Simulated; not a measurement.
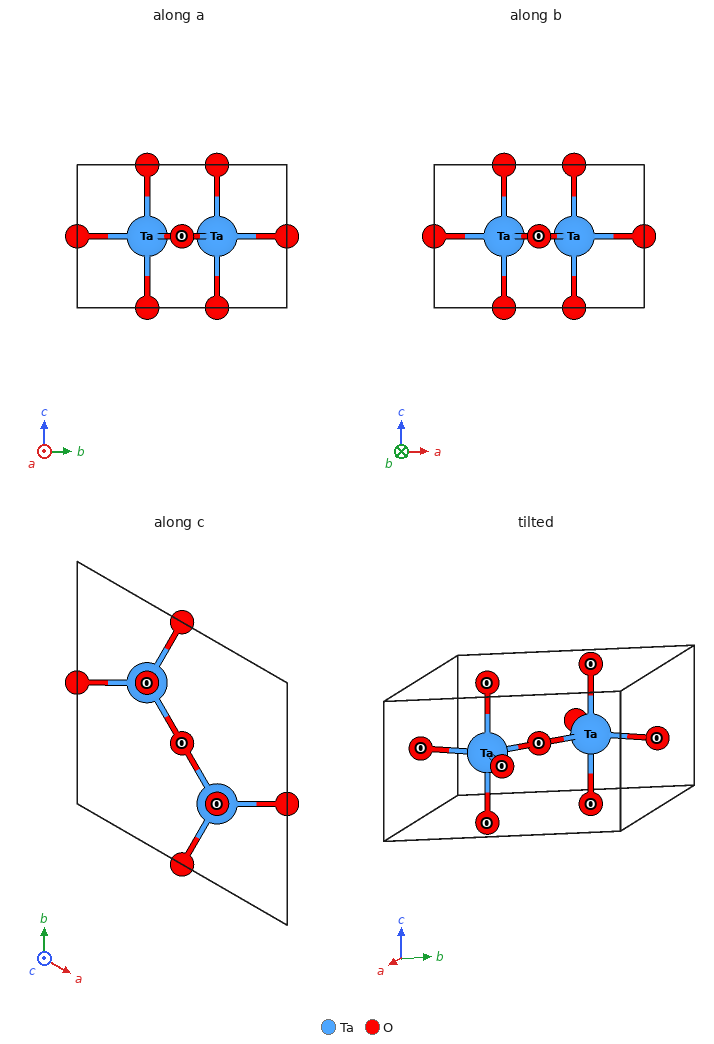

The figure gives a ball-and-stick picture of the atoms, viewed along the a axis, along the b axis, along the c axis and slightly off an axis. The parallelepiped is the unit cell.

Lattice parameters: a = 6.624 Å, b = 6.617 Å, c = 3.901 Å, α = 90.00°, β = 90.00°, γ = 120.03°. Put a along x and b in the xy plane.

Question: Record the structure as a POSCAR file.

Answer:
```
Ta O
1.0
     6.624    0.000    0.000
    -3.312    5.729    0.000
     0.000    0.000    3.901
Ta O
2 5
Direct
  0.3329 0.6665 0.5000
  0.6665 0.3335 0.5000
  0.3329 0.6663 0.0000
  0.6665 0.3337 0.0000
  0.4997 0.5000 0.5000
  0.4997 0.0000 0.5000
  0.9997 0.5000 0.5000
```

The structure was taken from a structure type filled with these elements by a generator (whether the compound takes this form wasn't checked). Earlier steps of the study may have refined or changed the cell and positions. It was run through an electronic-structure code as a DFT input.

The PBE single point behind this (7 atoms in its input) needed 2.4 s on one thread of Arm Neoverse V2, with a peak memory of 0.36 GiB. The host was shared with other jobs. The program was a development build.
